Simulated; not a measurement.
**GaSb$_{3}$: geometry relaxation (part 1 of 2)**

GaSb$_{3}$ (P-6m2, 4 atoms in the cell), computed with DFT PBE, scalar-relativistic, plane waves, PAW, no spin polarisation.

The structure was made by a generator, so it may or may not be a known phase. Figures and captions count atoms from 1; the log counts them from 0 in places.

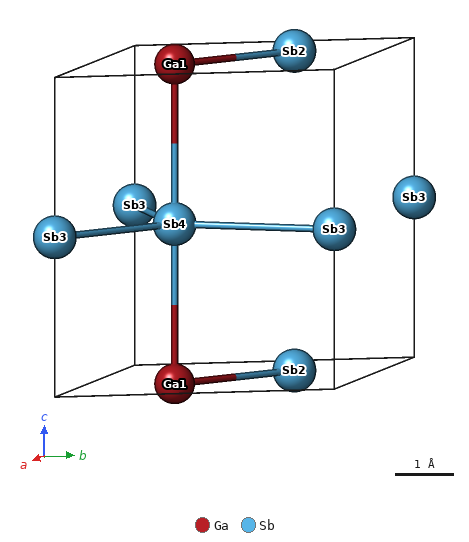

The starting structure (ball-and-stick view of the cell of the calculation, seen slightly off an axis; atoms are numbered from 1 in the order of the input). Near neighbours in the crystal (not all of them lie inside the picture): Ga has 5 Sb at 2.80 to 2.90 Å; Sb has 3 Ga at 2.90 Å; Sb has 3 Sb at 2.90 Å; Sb has 2 Ga at 2.80 Å and 3 Sb at 2.90 Å.

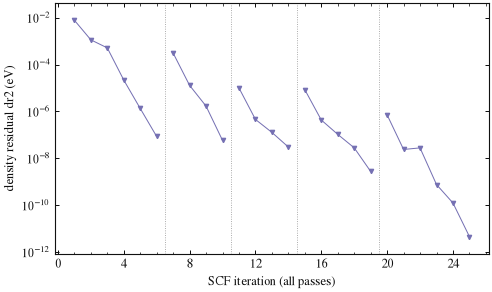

Convergence of the self-consistent field: density residual dr2 against the SCF iteration. The dotted lines part the SCF passes of the relaxation: geometry steps, rejected trials and re-solves on a re-selected basis. The 5 passes take 4 to 6 iterations each, 25 in all.

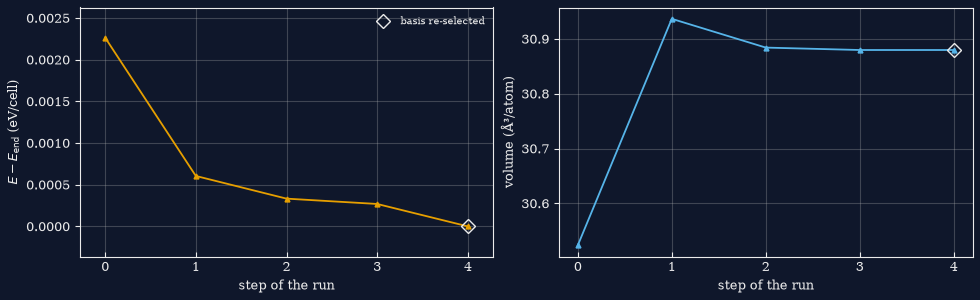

Progress of the relaxation, step by step (the first geometry is step 0 here and step 1 in the log).

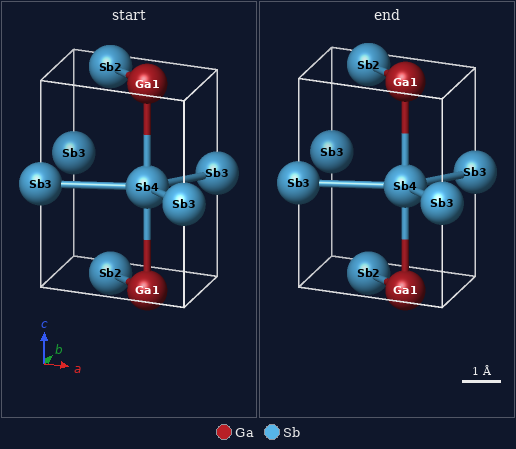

Before (left) and after (right) the relaxation, at one scale (ball-and-stick view of the cell of the calculation, seen slightly off an axis). Over 3 geometry steps the energy falls by 2.0 meV per cell of the calculation. All forces vanish by symmetry, so only the cell relaxes. The pressure goes from 0.39 to 0.00 GPa. No atom moves by more than 0.005 Å relative to the cell. The volume changes by +1.2 %, with a = b 5.016 → 5.021 Å (+0.1 %), c 5.603 → 5.658 Å (+1.0 %). Among the contacts that change: Ga1–Sb4 2.802 → 2.829 Å. The space group stays P-6m2 (No. 187). A last SCF at the same geometry on a re-selected plane-wave basis shifts the energy by −0.3 meV per cell of the calculation. (Atoms are counted from 1 in the order of the input.)

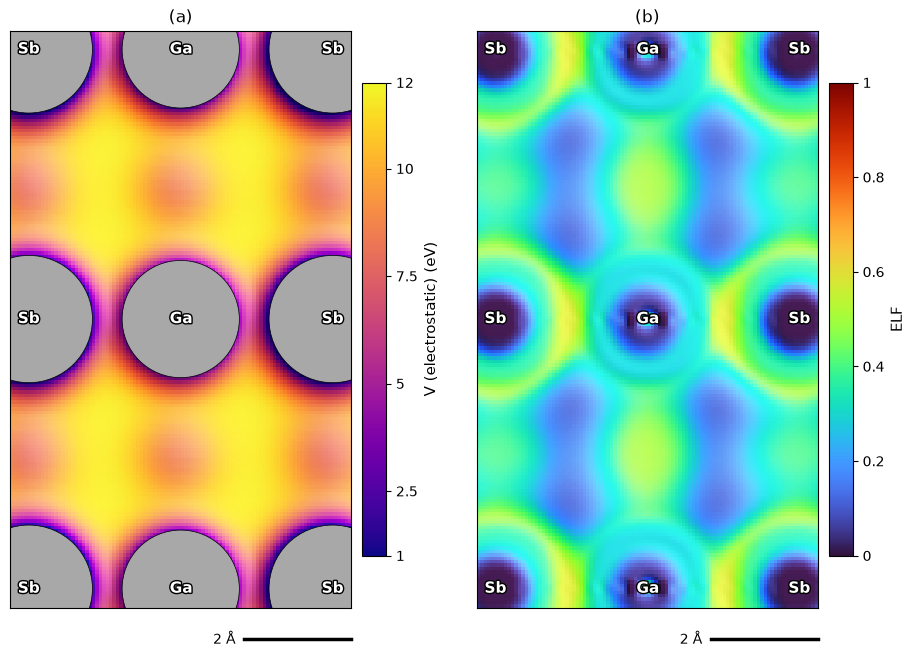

(a) electrostatic potential (local pseudopotential plus Hartree) felt by an electron; (b) electron localisation function on the (11̄0) plane of the conventional cell. Grey discs, where drawn, cover atomic cores. Atoms in the plane: Ga and Sb. Ga–Sb (2.83 Å): the ELF is about 0.55 at the midpoint, which marks nearly free electrons, as in a simple metal. The strong features right at Ga lie inside the PAW spheres (semicore, d or f shells) and say nothing about bonding. Outside the cores the potential energy rises away from the atoms and is highest about 2.1 Å from the nearest atoms; outside the discs it spans about 10 eV, and its zero is arbitrary. The plotted fields are those of the smooth pseudo-waves, so they aren't physical inside the PAW spheres.

The input and output of the run follow.

**Input file**
```yaml
crystal:
  lattice:
    - [5.0159891925, 0.0, 0.0]
    - [-2.5079945963, 4.3439740659, 0.0]
    - [0.0, 0.0, 5.6034216451]
  atoms:
    - { symbol: Ga, position: [0.6666666667, 0.3333333333, 0.0] }
    - { symbol: Sb, position: [0.3333333333, 0.6666666667, 0.0] }
    - { symbol: Sb, position: [0.0, 0.0, 0.5] }
    - { symbol: Sb, position: [0.6666666667, 0.3333333333, 0.5] }
basis:
  ecutwfc: 420
kpoints:
  mp_grid: { grid: [12, 12, 8] }
hamiltonian:
  xc: pbe
scf:
  occupations: { method: gaussian, width: 0.1 }
output:
  forces: true
  stress: true
  eigenvalues: true
  write_density: true
  write_potential: true
  elf: true
  volumetric_format: npy
relax:
  adjacent_minimum: "off"
  f_tol: 0.01
  max_steps: 80
  cell: { stress_tol: 0.05 }
```

Launched with:
```bash
dft run input.yaml --threads 1 --pin off --max-ram 2560MiB --backend cpu --events-out ev --progress --plain --runs-dir out
```

**Log**
```
Engine: dft, x86_64-unknown-linux-gnu
Pseudopotentials: kind: paw
Pseudopotential: Ga, paw, valence charge 13, recommended cutoff 420 eV (normal), Ga.paw
Pseudopotential: Sb, paw, valence charge 15, recommended cutoff 420 eV (normal), Sb.paw
Functional definition: PBE
  parameter kappa = 0.804
  parameter beta = 0.06672455060314922
  exchange = pbe_x(kappa = kappa, mu = beta*pi^2/3)
  correlation = pbe_c(beta = beta)
Crystal: 4 atoms, lattice volume = 122.095 Å³
Basis set: ecut = 420 eV, 2461 PW (Γ), exchange–correlation on 72×72×80 points (8 copies of the dense FFT grid, shifted against one another)
Bands: 35, of which v1, the nominal top of the filled ones, is band 29 counted from 1 (28 counted from 0)
Symmetry: 12 space group operations
Space group: P-6m2 (ITA 187), of the structure as read, at distance tolerance 5.0e-5 Å
k-points: 95 of 1152 (time reversal used)
Non-local potential: Ga, projectors of the file, l = 0: 2, l = 1: 2, l = 2: 3, l = 3: 1
Non-local potential: Sb, projectors of the file, l = 0: 2, l = 1: 2, l = 2: 2, l = 3: 2
PAW form: soft (Blöchl's): semilocal exchange-correlation on the pseudo side does not see the compensation charge
PAW one-centre angular grid: Ga, 590 points (default); XC on 64 Gauss nodes
PAW one-centre angular grid: Sb, 590 points (default); XC on 64 Gauss nodes
Initial density: superposition of atomic densities (neutral atoms: chi_scale 0, normalization atom), corrected by the library's trained network
Initial wavefunctions: pseudopotential atomic-orbital guess
Functional: x = pbe(κ = 0.804, μ = 0.2195149727645171), c = pbe(β = 0.06672455060314922)
SCF iter   1: F=—  HF=-23235.158193 eV  |F-HF|=—  |Δ(HF+E_count)|=         —  Δρ=1.83e-3  dr2=7.76e-3  ethr=1.77e-3  ⟨swp⟩=6.9  Hψ=13860  notcnv=0
preconditioner: auto → LDOS  [metal: Δε(μ)=0.029 eV  Ē_g=11.055 eV  σ=0.100 eV  W_gap=0.16  n_scr=22 (ndim 8)  ℏωp=17.8 eV  f_vac=0.016  D(μ)=3.01/eV (n_scr^D=20)  β→1.0]
SCF iter   2: F=—  HF=-23235.156097 eV  |F-HF|=—  |Δ(HF+E_count)|=   2.10e-3  Δρ=1.04e-3  dr2=1.13e-3  ethr=1.34e-5  ⟨swp⟩=2.0  Hψ=6880  notcnv=0
SCF iter   3: F=—  HF=-23235.156140 eV  |F-HF|=—  |Δ(HF+E_count)|=   4.33e-5  Δρ=7.88e-4  dr2=5.13e-4  ethr=1.95e-6  ⟨swp⟩=2.0  Hψ=5987  notcnv=0
SCF iter   4: F=—  HF=-23235.155667 eV  |F-HF|=—  |Δ(HF+E_count)|=   4.74e-4  Δρ=1.43e-4  dr2=2.18e-5  ethr=8.84e-7  ⟨swp⟩=2.0  Hψ=4598  notcnv=0
SCF iter   5: F=—  HF=-23235.155655 eV  |F-HF|=—  |Δ(HF+E_count)|=   1.16e-5  Δρ=4.20e-5  dr2=1.34e-6  ethr=3.75e-8  ⟨swp⟩=2.0  Hψ=5992  notcnv=0
SCF iter   6: F=-23235.155656 eV  HF=-23235.155656 eV  |F-HF|=4.76e-8  |Δ(HF+E_count)|=   1.25e-6  Δρ=8.30e-6  dr2=8.51e-8  ethr=1.72e-10  ⟨swp⟩=11.7  Hψ=26512  notcnv=0
SCF 1 converged in 6 iterations: F = -23235.155656 eV  dr2 = 8.51e-8
  greatest PAW one-centre occupation: 0.996 electrons in one spin orbital (limit 2), on the Sb atom at site 3 (counted from 0), in its partial waves of l = 2
relax step   1: F+E_penalty+E_count = -23235.15565625 eV  Δ(F+E_penalty+E_count) = +0.000e0 eV  max|allowed force component| = 2.671e-16 eV/Å  Δτ_max = 0.0000 Å  P = +0.392 GPa  Ω = 122.095 Å³  (6 SCF iters, dr2 threshold 1.00e-7 eV, accepted)
Crystal: 4 atoms, lattice volume = 123.746 Å³
Initial density: handed on by an earlier stage of this run
Initial wavefunctions: those handed on with the density
iter 1 solved again at ethr=4.71e-7 eV; its pass at ethr=3.10e-3 eV (dr2=2.73e-4 eV) is discarded
SCF iter   1: F=—  HF=-23235.157381 eV  |F-HF|=—  |Δ(HF+E_count)|=         —  Δρ=3.41e-4  dr2=3.08e-4  ethr=4.71e-7  ⟨swp⟩=2.2  Hψ=19059  notcnv=0
preconditioner: auto → LDOS  [metal: Δε(μ)=0.011 eV  Ē_g=11.003 eV  σ=0.100 eV  W_gap=0.06  n_scr=22 (ndim 8)  ℏωp=17.7 eV  f_vac=0.018  D(μ)=3.06/eV (n_scr^D=20)  β→1.0]
SCF iter   2: F=—  HF=-23235.157312 eV  |F-HF|=—  |Δ(HF+E_count)|=   6.95e-5  Δρ=1.02e-4  dr2=1.29e-5  ethr=4.71e-7  ⟨swp⟩=2.0  Hψ=4063  notcnv=0
SCF iter   3: F=—  HF=-23235.157316 eV  |F-HF|=—  |Δ(HF+E_count)|=   3.94e-6  Δρ=2.73e-5  dr2=1.68e-6  ethr=2.23e-8  ⟨swp⟩=2.0  Hψ=6078  notcnv=0
SCF iter   4: F=-23235.157315 eV  HF=-23235.157315 eV  |F-HF|=5.46e-8  |Δ(HF+E_count)|=   4.59e-7  Δρ=8.06e-6  dr2=5.81e-8  ethr=6.90e-10  ⟨swp⟩=11.8  Hψ=25889  notcnv=0
SCF 2 converged in 4 iterations: F = -23235.157315 eV  dr2 = 5.81e-8
relax step   2: F+E_penalty+E_count = -23235.15731505 eV  Δ(F+E_penalty+E_count) = -1.659e-3 eV  max|allowed force component| = 2.851e-16 eV/Å  Δτ_max = 0.0000 Å  P = -0.117 GPa  Ω = 123.746 Å³  energy of the carried Pulay correction = -3.248e-4 eV  (4 SCF iters, dr2 threshold 4.00e-7 eV, accepted)
Crystal: 4 atoms, lattice volume = 123.537 Å³
iter 1 solved again at ethr=2.90e-8 eV; its pass at ethr=3.10e-3 eV (dr2=1.68e-5 eV) is discarded
SCF iter   1: F=—  HF=-23235.157596 eV  |F-HF|=—  |Δ(HF+E_count)|=         —  Δρ=6.85e-5  dr2=1.00e-5  ethr=2.90e-8  ⟨swp⟩=3.0  Hψ=17092  notcnv=0
preconditioner: auto → LDOS  [metal: Δε(μ)=0.012 eV  Ē_g=11.015 eV  σ=0.100 eV  W_gap=0.07  n_scr=22 (ndim 8)  ℏωp=17.7 eV  f_vac=0.018  D(μ)=3.03/eV (n_scr^D=20)  β→1.0]
SCF iter   2: F=—  HF=-23235.157587 eV  |F-HF|=—  |Δ(HF+E_count)|=   9.44e-6  Δρ=1.99e-5  dr2=4.56e-7  ethr=1.73e-8  ⟨swp⟩=2.0  Hψ=4237  notcnv=0
SCF iter   3: F=—  HF=-23235.157587 eV  |F-HF|=—  |Δ(HF+E_count)|=   1.97e-7  Δρ=1.13e-5  dr2=1.27e-7  ethr=1.55e-10  ⟨swp⟩=11.1  Hψ=25105  notcnv=0
SCF iter   4: F=-23235.157587 eV  HF=-23235.157587 eV  |F-HF|=6.58e-8  |Δ(HF+E_count)|=   6.02e-8  Δρ=5.76e-6  dr2=3.02e-8  ethr=1.55e-10  ⟨swp⟩=9.5  Hψ=21516  notcnv=0
SCF 3 converged in 4 iterations: F = -23235.157587 eV  dr2 = 3.02e-8
relax step   3: F+E_penalty+E_count = -23235.15758687 eV  Δ(F+E_penalty+E_count) = -2.718e-4 eV  max|allowed force component| = 1.521e-16 eV/Å  Δτ_max = 0.0000 Å  P = -0.029 GPa  Ω = 123.537 Å³  energy of the carried Pulay correction = -2.836e-4 eV  (4 SCF iters, dr2 threshold 8.99e-8 eV, accepted)
Crystal: 4 atoms, lattice volume = 123.519 Å³
iter 1 solved again at ethr=1.27e-8 eV; its pass at ethr=3.10e-3 eV (dr2=7.36e-6 eV) is discarded
```

The PBE cell relaxation behind this (4 atoms in its input) took 3.5 min of wall time on one thread of Intel Xeon at 2.7 GHz, with a peak memory of 0.61 GiB. The host was shared with other jobs. The program was a development build.
